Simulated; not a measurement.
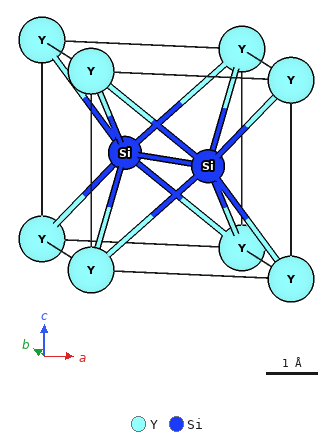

Normal modes of crystalline YSi$_{2}$ (a generated structure), space group P6/mmm (No. 191), at the zone centre. Style: ball-and-stick. Shown: the cell of the calculation, slightly off an axis.

Method: DFT PBE, scalar-relativistic, plane waves, PAW. Set-up: plane-wave cutoff 420 eV; k-point mesh 12 × 12 × 12; occupations fermi dirac; smearing width 0.15 eV; no spin polarisation.

The frequencies depend somewhat on the k-mesh and the smearing.

**Which optical modes does it have, at what frequencies, and is it stable there?**

The calculation's cell holds 3 atoms, so there are 6 optical modes, in 4 levels. The optical modes span B₁g + E₁u + A₂u + E₂g. No level is unstable.

| level | symmetry | frequency (cm⁻¹) | activity |
| --- | --- | --- | --- |
| 1 | B₁g | 125 | silent |
| 2 | E₁u | 169 | infrared-active |
| 3 | A₂u | 254 | infrared-active |
| 4 | E₂g | 401 | Raman-active |

The crystal is a metal, so free carriers screen the infrared response.

The modes drawn as arrows (one member of each degenerate set):

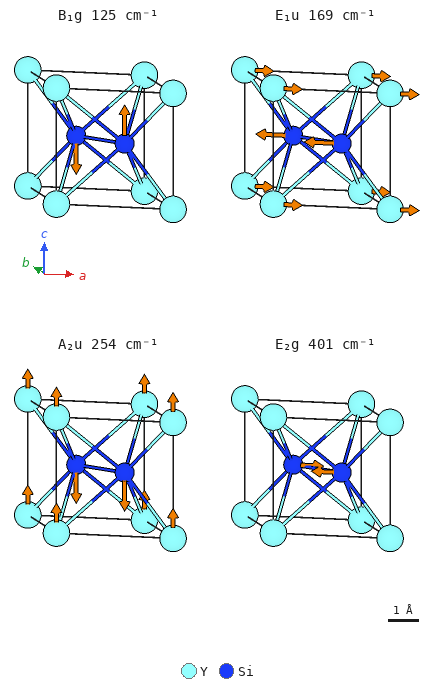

Timing: the PBE phonon run behind this took 12 min (wall time) on one thread of Arm Neoverse N1, with a peak memory of 0.86 GiB. Launch command: `dft run input.yaml --threads 1 --pin off --max-ram 2560MiB --backend cpu --events-out ev --progress --plain --runs-dir out`. The host was shared, and the program was a development build.
